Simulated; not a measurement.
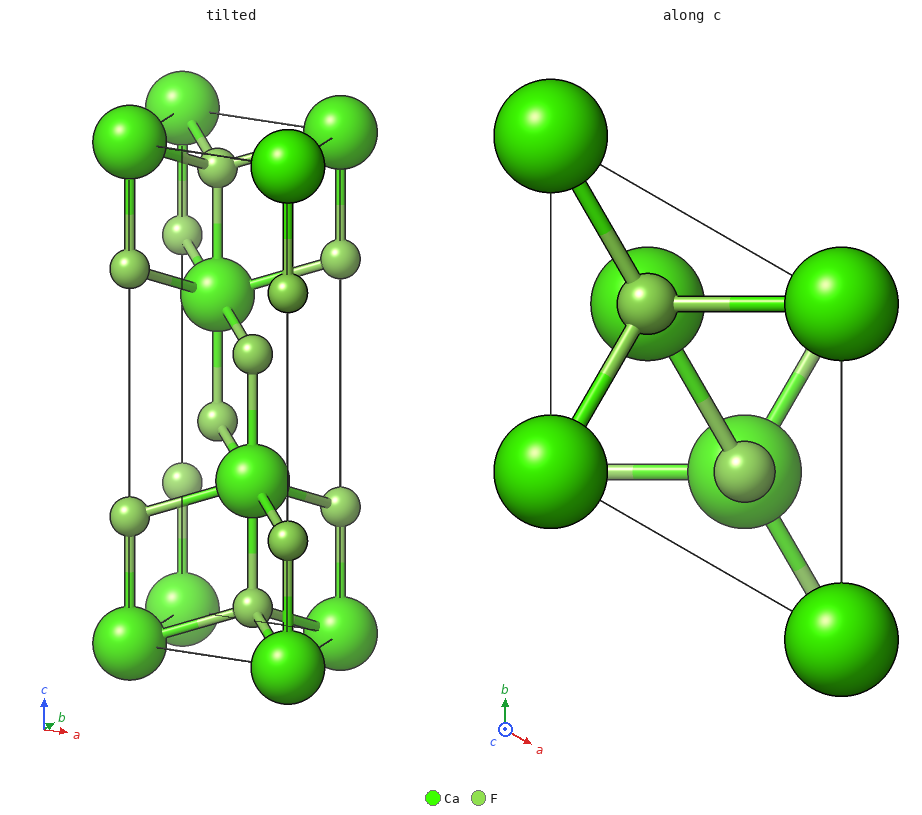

Ball-and-stick representation of a periodic structure, projected slightly off an axis and along the c axis. The conventional unit cell is outlined; an atom on or near a face, edge or corner is repeated at each equivalent position.

CaF₂, space group R-3m (No. 166), a = 3.96 Å, b = 3.96 Å, c = 9.16 Å, α = 90.00°, β = 90.00°, γ = 120.00°.

Electronic-structure method: DFT, r2SCAN, plane waves, PAW. Parameters: plane-wave cutoff 500 eV, k-points about 0.33 Å⁻¹ apart, no spin polarisation.

> How large a gap does the method give, if there is one?

An insulator at this level, with a gap of 7.85 eV, indirect; the smallest direct gap is 8.08 eV.

> What is the mean of the ε∞ tensor's diagonal?

ε∞ averages 2.2.

The structure comes from a structure type filled with these elements by a generator (whether the compound takes this form wasn't checked). The cell was then strained or its atoms displaced on purpose. The program was used for an electronic-structure calculation on it.

Run time: the run behind this (3 atoms in its input) took 10 s of wall time on 2 threads of AMD EPYC 7R13 (Zen 3), with a peak memory of 0.86 GiB. The host was shared, and the program was a development build.
